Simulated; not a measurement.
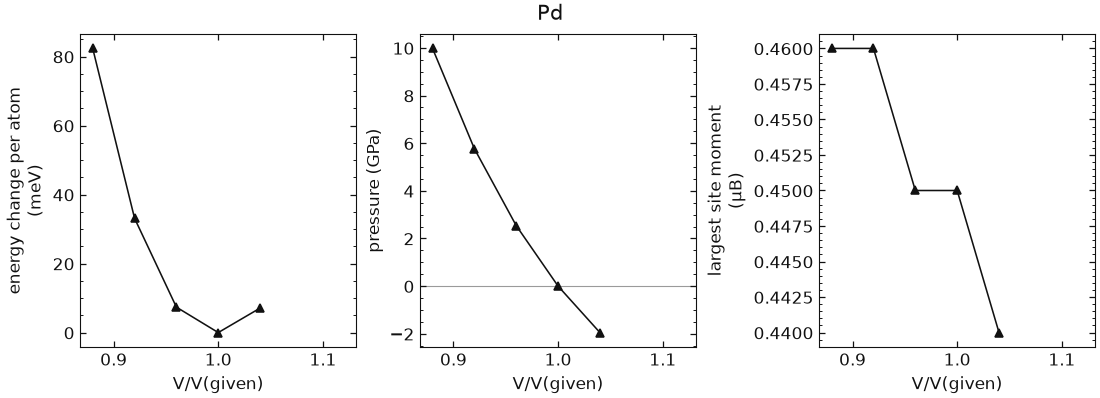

Plotted: energy change per atom, pressure and largest site moment against V/V(given) for Pd, space group Fd-3m (No. 227).

Cell as given: a = 4.169 Å, b = 4.169 Å, c = 4.169 Å, α = 60.00°, β = 60.00°, γ = 60.00°; 2 atoms.

Method: plane-wave DFT, scalar-relativistic PAW made under PBE with cores redone for the functional, no dispersion; the given relaxed cell is scaled uniformly, energy at zero smearing counts from the unscaled cell, pressure at the given Fermi-Dirac smearing is positive in compression. Level: RPBE, spin-polarised. The state reached is ferromagnetic.

```json
{"setting": "wave cutoff", "value": "420 eV"}
{"setting": "smearing width", "value": "0.05 eV"}
{"setting": "k mesh", "value": "10×10×10"}
```

V(given) is 25.62 Å³/atom.

The points at V/V(given) 1.08 and 1.12 are left out of the plot. What values does the calculation give there?

```csv
V/V(given),energy change per atom (meV),pressure (GPa),largest site moment (μB)
1.08,25.06,-3.43,0.44
1.12,51.25,-4.54,0.43
```

Caveats: search for a lower magnetic state is off.

Timing: 7 timed runs behind this (RPBE equation of state; inputs of 2 atoms) took 2.9 to 6.5 s of wall time each (median 4 s), on 2 threads of Intel Xeon Platinum 8488C (Sapphire Rapids). The hosts were shared, so the times are rough. The program was a development build.
